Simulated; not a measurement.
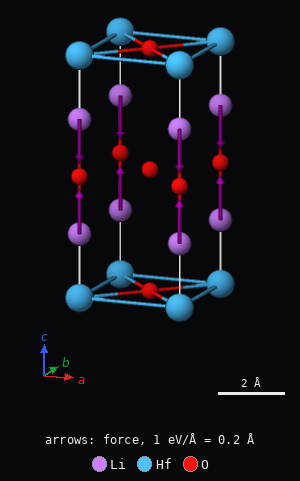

Starting geometry of crystalline Li2HfO3 (a generated structure, set up in P4/mmm) (coarse preliminary run) with the computed forces as purple arrows. The picture is a ball-and-stick view of the cell of the calculation, seen slightly off an axis.

Method: DFT PBE, scalar-relativistic, plane waves, PAW. Set-up: plane-wave cutoff 420 eV; k-point mesh 6 × 6 × 2; occupations gaussian; smearing width 0.1 eV; no spin polarisation; cell and atoms relaxed; force threshold 0.04 eV/Å; at most 70 steps.

Is this structure relaxed? If not, where do the atoms go?

It isn't relaxed: the largest force vector, on Li atoms, is 7.02 eV/Å. The atoms end up moving mostly along the starting forces (cosine between the two patterns 1.00). The largest moves relative to the cell, 0.62 Å, are those of Li atoms. O and Hf stay in place. The volume changes by +8.7 %, with a = b 3.295 → 3.028 Å (−8.1 %), c 7.608 → 9.793 Å (+28.7 %). Among the contacts that change: Hf–Li 2.009 → 3.203 Å, Hf–Hf 3.295 → 3.028 Å, Hf–O 2.330 → 2.141 Å, Li–O 1.795 → 1.694 Å. The space group stays P4/mmm (No. 123). The energy falls by 896 meV per atom in 9 accepted moves (12 points after the start). Largest force component: 7 eV/Å at the start, 0.012 eV/Å at the end. The pressure goes from −0.15 to 0.06 GPa. The SCF was repeated 3 times at an unchanged geometry on a basis and grid sized afresh for the cell, which shifted the energy by 33.4 meV per atom at most. Cost: 40 s on 1 thread of Intel(R) Xeon(R) Platinum 8488C (Sapphire Rapids) (shared host), peak memory 0.46 GiB.

Limits of the set-up: the k-point mesh may be coarse for a cell with partly filled bands.
